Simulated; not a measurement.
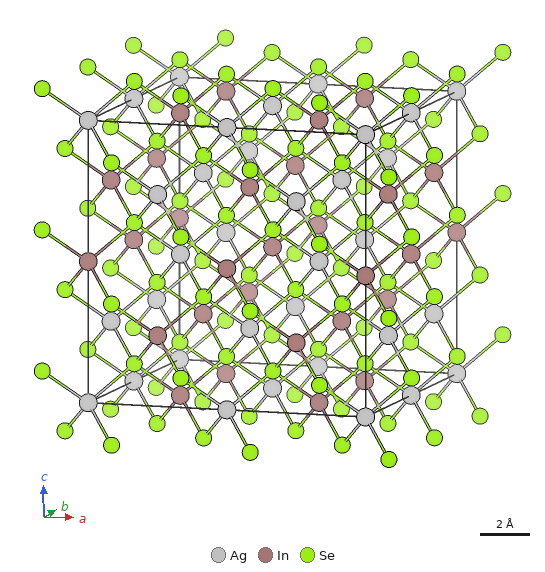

Starting structure of a crystal of Ag₁₆In₁₆Se₃₂ (a generated structure, set up in I-42d). The picture is a ball-and-stick view of the cell of the calculation, seen slightly off an axis.

All numbers below come from DFT, HSE06, PAW, plane waves.

Settings: plane-wave cutoff 420 eV; k-point mesh 1 × 1 × 1; mesh shifted by (0.25, 0.25, 0.25); no spin polarisation; atoms relaxed in a fixed cell; force threshold 0.03 eV/Å; at most 80 steps.

```
Ag In Se
1.0
    12.12644   -0.00038   -0.00006
    -0.00038   12.12644   -0.00006
    -0.00006   -0.00006   11.87533
Ag In Se
16 16 32
Direct
  0.00000 0.00000 0.00000
  0.00000 0.50000 0.00000
  0.50000 0.00000 0.00000
  0.50000 0.50000 0.00000
  0.00000 0.25000 0.24999
  0.00000 0.75000 0.24999
  0.50000 0.25000 0.24999
  0.50000 0.75000 0.24999
  0.25000 0.00000 0.74999
  0.24999 0.50000 0.74999
  0.74999 0.00000 0.74999
  0.74999 0.50000 0.74999
  0.25000 0.25000 0.49999
  0.25000 0.75000 0.49999
  0.75000 0.25000 0.49999
  0.75000 0.75000 0.49999
  0.00000 0.00000 0.50000
  0.00000 0.50000 0.50000
  0.50000 0.00000 0.50000
  0.50000 0.50000 0.50000
  0.25000 0.00000 0.25000
  0.25000 0.50000 0.25000
  0.75000 0.00000 0.25000
  0.75000 0.50000 0.25000
  0.25000 0.25000 0.00000
  0.25000 0.75000 0.00000
  0.75000 0.25000 0.00000
  0.75000 0.75000 0.00000
  0.00000 0.25000 0.75000
  0.00000 0.75000 0.75000
  0.50000 0.25000 0.75000
  0.50000 0.75000 0.75000
  0.12485 0.12500 0.12501
  0.12485 0.62500 0.12501
  0.62485 0.12500 0.12501
  0.62485 0.62500 0.12501
  0.12515 0.12500 0.62500
  0.12515 0.62500 0.62500
  0.62515 0.12500 0.62500
  0.62515 0.62500 0.62500
  0.37515 0.37501 0.12500
  0.37515 0.87500 0.12500
  0.87515 0.37501 0.12500
  0.87515 0.87500 0.12500
  0.37500 0.12515 0.37500
  0.37500 0.62515 0.37500
  0.87500 0.12515 0.37500
  0.87500 0.62515 0.37500
  0.12500 0.37485 0.37501
  0.12500 0.87485 0.37501
  0.62500 0.37485 0.37501
  0.62500 0.87485 0.37501
  0.12500 0.37515 0.87500
  0.12500 0.87515 0.87500
  0.62500 0.37515 0.87500
  0.62500 0.87515 0.87500
  0.37485 0.37500 0.62501
  0.37485 0.87500 0.62501
  0.87485 0.37500 0.62501
  0.87485 0.87500 0.62501
  0.37500 0.12485 0.87501
  0.37500 0.62485 0.87501
  0.87500 0.12485 0.87501
  0.87500 0.62485 0.87501
```

> What does the optimiser find from here?

The largest moves, 0.046 Å, are those of 16 atoms (Se37, Se38, Se39, Se40 and others). Se44 goes along −a. By element the largest moves are Se 0.046 Å, Ag 0.006 Å, In 0.003 Å. The cell stays as it was. Near-neighbour distances that change, for instance: In17–Se37 2.608 → 2.578 Å, Ag10–Se38 2.606 → 2.636 Å, Ag10–Se62 2.606 → 2.623 Å. Within 0.06 Å the space group is I-42d at the start and I-42d at the end; at a tighter tolerance it can be lower. After 3 geometry steps the energy has fallen by 4.5 meV per atom. Largest force component: 0.41 eV/Å at the start, 0.012 eV/Å at the end. The run took 74 s on 1 × NVIDIA GB200 with 8 threads of Arm Neoverse-V2, peak memory 6.4 GiB.

Step by step:

```tsv
step	E − E(0), meV/atom	largest force component, eV/Å
0	0.00	0.4142
1	-3.42	0.2000
2	-4.49	0.0117
3	-4.49	0.0117
```
